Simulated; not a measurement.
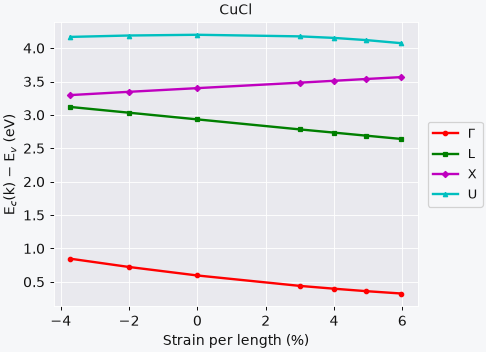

Lowest conduction level at each named k point, counted from the valence-band top at Γ. The names follow the standardised cell of this lattice; in reduced coordinates of the cell that was run, L is (0, 0, 0.5), X is (−0.5, −0.5, 0) and U is (−0.375, −0.375, 0.25).

System: zincblende CuCl, space group F-43m, 2 atoms in the primitive cell, relaxed with r2SCAN; unstrained, cubic a = 5.358 Å. All lengths are scaled by the strain listed; symmetry fixes the atoms. Points keep the names and reduced coordinates of the unstrained primitive cell. PBE, built-in PAW set, no spin polarisation, no spin-orbit coupling, 8×8×8 k mesh, 420 eV cutoff.

How does each level move from −3.72 % to +5.97 %?

Γ falls by 0.52 eV, L falls by 0.48 eV, X rises by 0.27 eV and U goes from 4.17 through a maximum of 4.20 eV near 0 % to 4.07 eV.

Which of these conduction levels is lowest, and does that change?

The lowest is the one at Γ, over the whole range, so among these points the gap stays direct.

How fast do the levels move with strain?

Straight lines through the points have slopes of −54 at Γ, −50 at L and +28 at X (meV for each 1 % of strain). The points bend away from straight lines by up to 0.03 eV, so these are means over the range. No slope is given for U, where the curve bends too much.

The values:
```
 strain  Γ (eV)  L (eV)  X (eV)  U (eV)
−3.72 %    0.85    3.12    3.30    4.17
   −2 %    0.72    3.03    3.35    4.19
    0 %    0.60    2.93    3.40    4.20
   +3 %    0.44    2.78    3.48    4.18
   +4 %    0.40    2.73    3.51    4.15
+4.95 %    0.36    2.69    3.54    4.12
+5.97 %    0.33    2.64    3.57    4.07
```

LDA, GGA and most meta-GGA functionals understate gaps.

Timing: 7 timed runs behind this (PBE single point; inputs of 2 atoms) took 0.74 to 1.7 s of wall time each (median 1 s), on 4 threads of various Arm Neoverse processors (where recorded). Launch command of the longest: `dft run input.yaml --threads 4 --pin off --max-ram 3686MiB --backend cpu --events-out ev --progress --plain --runs-dir out`. Some hosts were shared with other jobs. The program was a development build.
